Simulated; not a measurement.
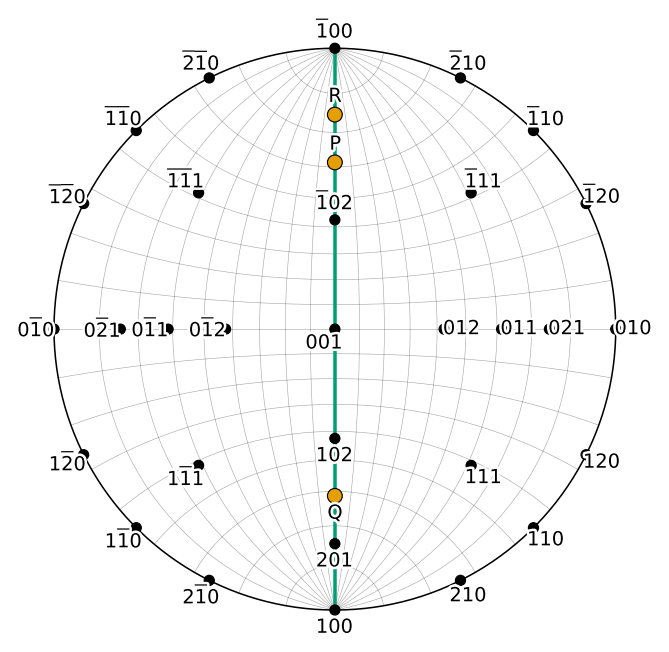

Stereographic projection of plane normals (upper hemisphere) centred on (0 0 1). Crystal: Si, the end point of a relaxation with DFT PBE, scalar-relativistic, plane waves, PAW; the starting structure was generated, so it need not be a known form of this composition. Symmetry computed with spglib at a tolerance of 0.002 Å; standard conventional cell.

a = 3.520 Å, b = 3.520 Å, c = 6.455 Å, α = 90.00°, β = 90.00°, γ = 90.00°.

Index the poles marked P, Q, R.

P is (−1 0 1), 61.4° from the centre; Q is (1 0 1), 61.4° from the centre; R is (−2 0 1), 74.7° from the centre.

Which zone does the coloured great circle trace?

The zone [0 1 0]: its poles satisfy k = 0.

What is the angle between the normals of (0 −2 1) and (−1 −1 0), and what are their d_hkl = 1/|g|?

47.0°; d = 1.698 Å and 2.489 Å.

Cost: the PBE cell relaxation behind this (4 atoms in its input) took 18 s on one thread of Intel Xeon 6975P-C (Granite Rapids), with a peak memory of 0.51 GiB. The host was shared, and the program was a development build.
